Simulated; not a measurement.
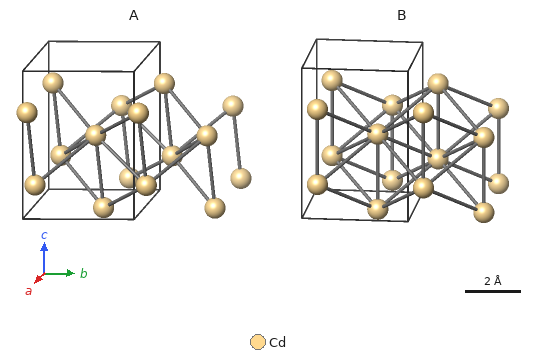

Two geometries of crystalline Cd (built on the alpha-gallium_64 type), drawn at one scale. One is the start of a relaxation, the other its converged end. The picture is a ball-and-stick view of the cell of the calculation, repeated 2 × 2 × 1 with one cell outlined, seen slightly off an axis.

All numbers below come from DFT r2SCAN, scalar-relativistic, plane waves, PAW. (plane-wave cutoff 500 eV; k-point mesh 12 × 12 × 8; occupations gaussian; smearing width 0.1 eV; no spin polarisation; cell and atoms relaxed; force threshold 0.01 eV/Å; at most 80 steps)

Q: Which geometry has the lower energy?

A: Structure B is the relaxed one. Case: alpha-gallium type (Cmce, No. 64). After 10 accepted moves (13 points after the start) the energy has fallen by 24.1 meV per atom. The largest force component goes from 0.016 to under 0.0001 eV/Å. The pressure goes from 0.28 to −0.02 GPa. The line search rejected the trial step at point 6 of the run, counted from 0. At 2 points the geometry stayed and the basis and grid were re-selected for the new cell (energy shift of 0.2 meV per atom at most each time). The largest moves relative to the cell, 0.16 Å, are those of Cd atoms. The drawn cell changes as follows: a = b 4.116 → 3.946 Å (−4.1 %), c 5.684 → 5.771 Å (+1.5 %), γ 102.5° → 91.4°; the volume changes by −4.5 %. Some distances before and after: Cd–Cd 3.849 → 3.171 Å, Cd–Cd 3.514 → 3.170 Å, Cd–Cd 2.946 → 3.111 Å, Cd–Cd 2.866 → 2.885 Å. The space group (tolerance 0.01 Å) goes from Cmce (No. 64) to Fmmm (No. 69).

The r2SCAN cell relaxation behind this (4 atoms in its input) took 2.2 min of wall time on 4 threads (processor not recorded). The program was a development build.
